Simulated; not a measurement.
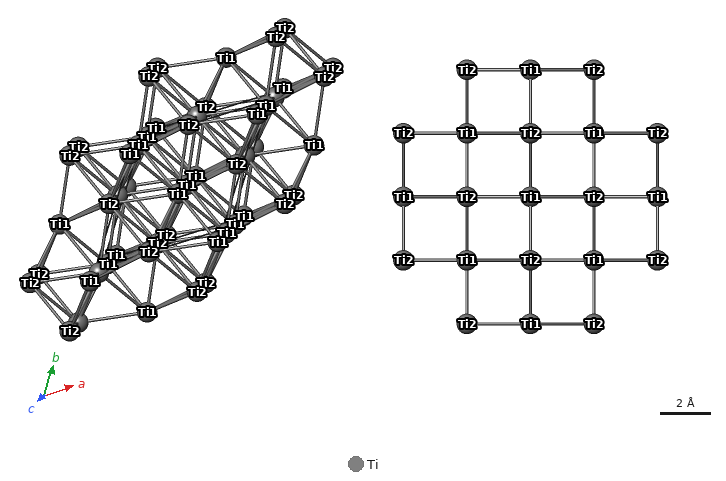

Two geometries of a crystal of Ti (a generated structure, set up in I4_1/amd), drawn at one scale. One is the start of a relaxation, the other its converged end. Style: ball-and-stick. Shown: the conventional cell (2 times the calculation's cell), along the c axis. Lengths and directions refer to the drawn axes.

Theory: DFT, PBEsol, plane waves (420 eV) with PAW, scalar-relativistic. (plane-wave cutoff 420 eV; k-point mesh 13 × 13 × 9; occupations fermi dirac; smearing width 0.1 eV; no spin polarisation; cell and atoms relaxed; force threshold 0.01 eV/Å; at most 60 steps)

Which of the two is the end point?

The left one is the relaxed one. Phase: beta-Sn type. After 21 accepted moves (24 points after the start) the energy has fallen by 0.940 eV per cell of the calculation. The largest force component goes from 0.00024 to 0.00021 eV/Å. The pressure goes from −8.56 to 0.00 GPa. The SCF was repeated 3 times at an unchanged geometry on a basis and grid sized afresh for the cell, which shifted the energy by 0.101 eV per cell of the calculation at most. The largest moves relative to the cell, 0.21 Å, are those of Ti1 and Ti2. Ti1 goes along [1 −1 0]. The drawn cell changes as follows: a = b 5.140 → 5.433 Å (+5.7 %), c 2.807 → 2.901 Å (+3.4 %), α 90.0° → 105.5°, β 90.0° → 105.5°, γ 90.0° → 55.1°; the volume changes by −9.7 %. Some distances before and after: Ti1–Ti1 3.896 → 2.902 Å, Ti1–Ti2 3.322 → 2.844 Å, Ti1–Ti2 (another image) 2.664 → 2.843 Å, Ti1–Ti1 (another image) 2.807 → 2.901 Å. New near contacts form: Ti1–Ti1 (3.90 → 2.90 Å), Ti2–Ti2 (3.90 → 2.90 Å). Among the angles between lasting bonds that change: Ti2–Ti1–Ti2 94.0° → 145.7°, Ti2–Ti1–Ti2 94.0° → 61.4°, Ti1–Ti1–Ti2 74.7° → 59.3°. The space group (tolerance 0.01 Å) goes from I4_1/amd (No. 141) to P6_3/mmc (No. 194). The program noted that a PAW file was made for another functional than the run's.

Timing: the PBEsol relaxation behind this (2 atoms in its input) needed 2.4 min of wall time on 2 threads of Arm Neoverse V2. The command was `dft run input.yaml --threads 2 --pin off --max-ram 5120MiB --backend cpu --events-out ev --progress --plain --runs-dir out`. The host was shared with other jobs. The program was a development build.
